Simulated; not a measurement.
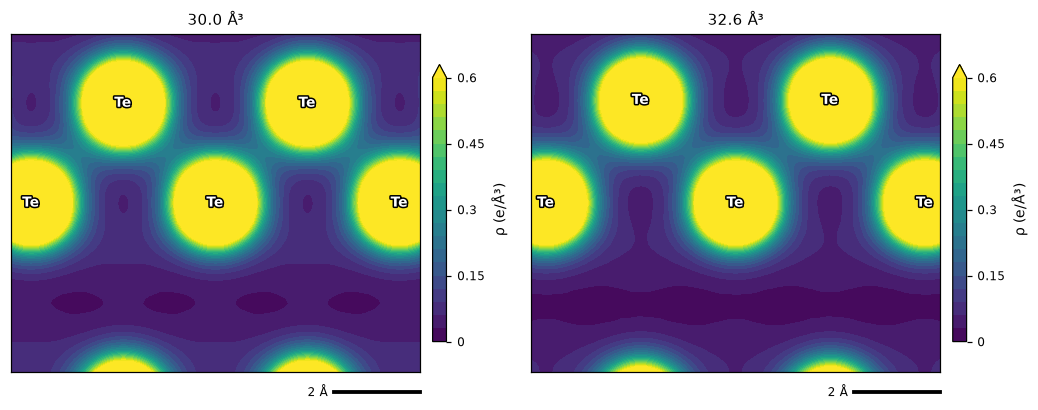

Te. The valence pseudo-density of cells scaled evenly to different volumes (given per atom above each panel), on the (110) plane of each (indices in the axes of the cell below), at one length scale and on one colour scale.

A generated structure, not necessarily the stable one.

Theory: DFT, RPBE, plane waves (420 eV) with PAW, scalar-relativistic.

In a PAW calculation such maps are meaningful between the atoms, not at the nuclei.

The largest cell:

```xyz
2
Lattice="4.1355 0.0000 0.0000 -2.0677 3.5814 0.0000 0.0000 0.0000 4.4065" Properties=species:S:1:pos:R:3 pbc="T T T"
Te    0.0000    2.3876    1.1016
Te    2.0678    1.1938    3.3049
```

| volume (Å³/atom) | Te–Te contact in the plane (Å) | ρ at its midpoint (e/Å³) | pressure (GPa) | 
| --- | --- | --- | --- |
| 30.02 | 3.160 | 0.244 | 4.3 | 
| 31.33 | 3.205 | ? | ? | 
| 32.63 | 3.249 | 0.213 | −0.1 | 

### What values belong in the row with question marks?

Over the known rows ln ρ falls by 1.53 per Å of Te–Te distance (the line through the two), which gives 0.228 e/Å³ at 3.205 Å; the calculation gives 0.228 e/Å³. For the pressure, a straight line in volume between the neighbouring rows gives 2.1 GPa; the calculation gives 1.8.

Time and hardware: 3 timed runs behind this (RPBE equation of state; inputs of 2 atoms) needed 2.9 to 3 s of wall time each, on 2 threads of Arm Neoverse V1. Launch command: `dft run input.yaml --threads 2 --pin off --max-ram 5120MiB --backend cpu --events-out ev --progress --plain --runs-dir out`. The hosts were shared with other jobs. The program was a development build.
